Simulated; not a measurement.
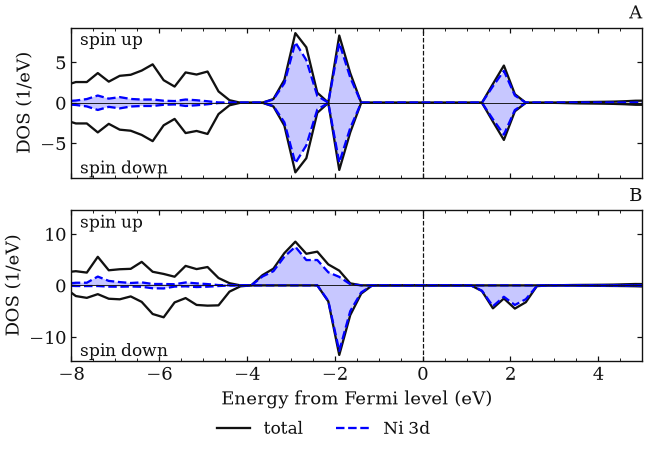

Spin-resolved densities of states of NiF2, space group P4_2/mnm (No. 136), 6 atoms in the cell, in two magnetic states on the same cell (spin down negative; each from its own Fermi level). Method: DFT with r2SCAN, PAW plane waves, spin-polarised, 5×5×8 k mesh, 500 eV cutoff, Fermi-Dirac smearing of 0.096 eV.

> Which panel is which state: ferromagnetic and antiferromagnetic?

A is antiferromagnetic (net moment 0.0 μB, local moments 3.8 μB in all, gap 3.02 eV); B is ferromagnetic (net moment 4.0 μB, local moments 4.1 μB in all, gap 2.50 eV). Unequal spin channels mark a net moment; equal ones mean that moments cancel or are absent.

> Which of these states is lowest in energy?

The antiferromagnetic one; the ferromagnetic state lies 10 meV an atom higher. Other orders weren't compared here.

The structure was built from a prototype or by substitution, so it need not be a known phase.

Time and hardware: of two timed runs behind this (inputs of 6 atoms), the shorter needed 74 s of wall time and the longer 96 s, on one thread (processor not recorded). The program was a development build.
